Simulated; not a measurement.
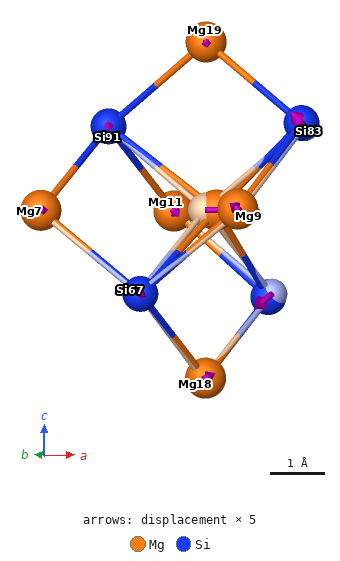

This is a relaxation of a defect cell of composition Mg₆₃Si₃₂ (cell charge −2). The starting structure is drawn faded, the final one solid; purple arrows show the displacements, 5 times their true length.

Style: ball-and-stick. Shown: the atoms within 4.2 Å of the atom that moves most (axes of the cell of the calculation (origin shifted)), from a free direction.

All numbers below come from an electronic-structure code, DFT, PBEsol, PAW, plane waves. Settings: plane-wave cutoff 420 eV; k-point mesh 1 × 1 × 1; mesh shifted by (0.25, 0.25, 0.25); no spin polarisation; atoms relaxed in a fixed cell; force threshold 0.03 eV/Å; at most 80 steps.

Question: Atoms of which element are displaced furthest, and by how much?

Answer: Magnesium: up to 0.21 Å, against 0.12 Å for silicon.

Question: What did the optimiser do to the structure, and how much energy did it gain?

Answer: After 3 geometry steps the energy has fallen by 0.632 eV per cell of the calculation. The largest force component goes from 0.64 to 0.0081 eV/Å. The largest moves, 0.21 Å, are those of Mg atoms. Largest moves by element: Mg 0.21 Å, Si 0.12 Å. The cell doesn't change. Some distances before and after: Mg–Si 2.700 → 2.832 Å, Mg–Si 2.772 → 2.673 Å, Mg–Si 2.732 → 2.829 Å, Mg–Si 2.752 → 2.678 Å. Bond angles that change, for instance: Si–Mg–Si 109.8° → 121.1°, Si–Mg–Si 109.6° → 103.0°.

Limits of the set-up: the cell is charged, on a uniform background, and energies carry no finite-size correction.

The PBEsol relaxation behind this (95 atoms in its input) took 4.2 s on one NVIDIA GB200 GPU, with 8 threads of Arm Neoverse V2. Command: `dft run in.yaml --threads 8 --pin off --max-ram 118750MiB --runs-dir r --events-out ev --progress --plain --backend cuda --devices 0, --max-vram 170GiB`. The host was shared with other jobs. The program was a development build.
